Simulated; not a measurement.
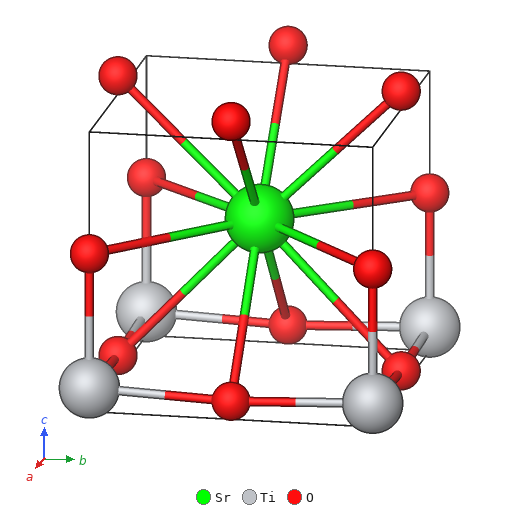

The image is a ball-and-stick drawing of a crystal, viewed slightly off an axis. Thin lines show the conventional unit cell, with boundary atoms drawn in all their periodic places.

SrTiO3, space group P4mm (No. 99), a = 3.904 Å, b = 3.904 Å, c = 3.923 Å, α = 90.00°, β = 90.00°, γ = 90.00°. The structure was taken from a structure type filled with these elements by a generator (whether the compound takes this form wasn't checked). Earlier steps of the study may have refined or changed the cell and positions. It was run through an electronic-structure code as a DFT input.

This one geometry was computed with an electronic-structure code (DFT, plane waves, PAW) at five levels of theory: HSE06, r2SCAN, PBE, PBE with spin-orbit coupling and PBE0. It was relaxed beforehand with r2SCAN.

Question: Which level gives the highest pressure at this volume, and what does that say about its equilibrium volume?

Answer: Highest: PBE (4.0 GPa) and PBE with spin-orbit coupling (4.0 GPa), which points to the largest equilibrium volume. Lowest, with the smallest volume: HSE06 (-1.7 GPa) and PBE0 (-1.9 GPa). Levels within 0.5 GPa of each other can't be told apart.

Question: How does the band gap change with the level of theory?

Answer: PBE with spin-orbit coupling: a gap of 1.90 eV, indirect; PBE: a gap of 1.90 eV, indirect; r2SCAN: a gap of 2.28 eV, indirect; HSE06: a gap of 3.35 eV, indirect; PBE0: a gap of 4.10 eV, indirect.

Question: Collect the results in a table.

Answer:
| level | cutoff (eV) | k-mesh of the run's cell | gap (eV) | pressure (GPa) |
| --- | --- | --- | --- | --- |
| HSE06 | 420 | 4×4×4 | 3.35 | -1.7 |
| r2SCAN | 500 | 6×6×6 | 2.28 | 0.0 |
| PBE | 420 | 6×6×6 | 1.90 | 4.0 |
| PBE with spin-orbit coupling | 420 | 6×6×6 | 1.90 | 4.0 |
| PBE0 | 420 | 4×4×4 | 4.10 | -1.9 |

Gaps are taken on the k-mesh, the band path or extra points of each run.

Cost: 5 timed runs behind this (inputs of 5 atoms) took 5.2 to 34 s of wall time each (median 16 s), on 2 threads of AMD EPYC 7R13 (Zen 3), plus one NVIDIA H100 GPU for 3 of the runs. Among them: PBE band structure, 5.2 s on 2 threads; r2SCAN single point, 7.5 s on 2 threads; PBE0 single point, 33 s on one NVIDIA H100 GPU, with 2 threads; HSE06 single point, 34 s on one NVIDIA H100 GPU, with 2 threads. Each time covers all that its run computed. The hosts were shared, and the program was a development build.
